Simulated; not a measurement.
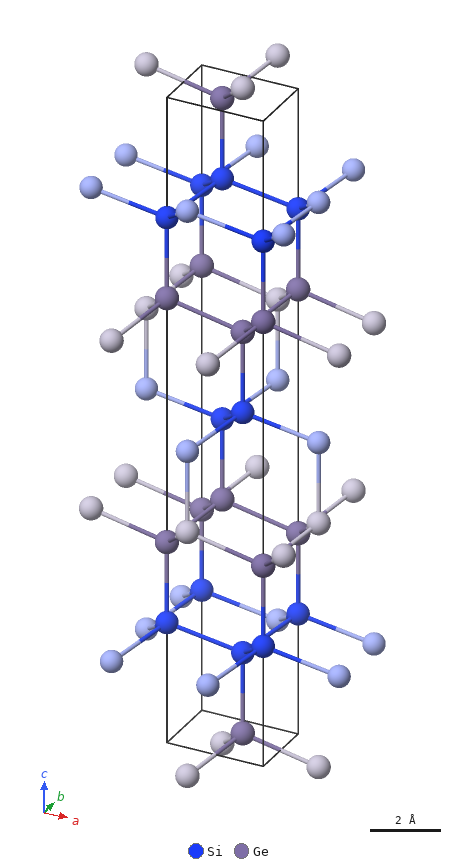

Structure drawing (ball-and-stick), viewed slightly off an axis. The parallelepiped is the conventional unit cell. Bonds that leave the box are completed with the atoms at their other ends, in fainter colours.

SiGe, space group R-3m (No. 166), a = 3.925 Å, b = 3.925 Å, c = 19.232 Å, α = 90.00°, β = 90.00°, γ = 120.00°. It goes back to a structure type filled with these elements by a generator (whether the compound takes this form wasn't checked). Earlier steps of the study, as a rule a relaxation of our own, may have changed the cell and positions, so they can lie some per cent off the listed ones. It was run through an electronic-structure code as a DFT input.

This one geometry was computed with an electronic-structure code (DFT, plane waves, PAW) at four levels of theory: r2SCAN, PBE with spin-orbit coupling, HSE06 and PBE. It was relaxed beforehand with r2SCAN.

Q: Which level gives the highest pressure at this volume, and what does that say about its equilibrium volume?

A: Highest: PBE with spin-orbit coupling (2.2 GPa) and PBE (2.2 GPa), which points to the largest equilibrium volume. Lowest, with the smallest volume: r2SCAN (0.0 GPa) and HSE06 (0.2 GPa). Levels within 0.5 GPa of each other can't be told apart.

Q: How does the band gap change with the level of theory?

A: PBE with spin-orbit coupling: a gap of 0.35 eV, indirect; PBE: a gap of 0.46 eV, indirect; r2SCAN: a gap of 0.64 eV, indirect; HSE06: a gap of 0.95 eV, indirect.

Q: Collect the results in a table.

A:
| level | cutoff (eV) | k-mesh of the run's cell | gap (eV) | pressure (GPa) |
| --- | --- | --- | --- | --- |
| r2SCAN | 500 | 8×8×8 | 0.64 | 0.0 |
| PBE with spin-orbit coupling | 420 | 8×8×8 | 0.35 | 2.2 |
| HSE06 | 420 | 6×6×6 | 0.95 | 0.2 |
| PBE | 420 | 8×8×8 | 0.46 | 2.2 |

Gaps are taken on the k-mesh, the band path or extra points of each run.

Cost: 4 timed runs behind this (inputs of 4 atoms) took 12 s to 12 min of wall time each, on 2 threads of AMD EPYC (Zen 3). For example: PBE band structure, 12 s; r2SCAN single point, 22 s; HSE06 single point, 12 min. Launch command: `dft run input.yaml --threads 2 --pin off --max-ram 2211MiB --backend cpu --events-out ev --progress --plain --runs-dir out`. Each time covers all that its run computed. The hosts were shared, so the times are rough. The program was a development build.
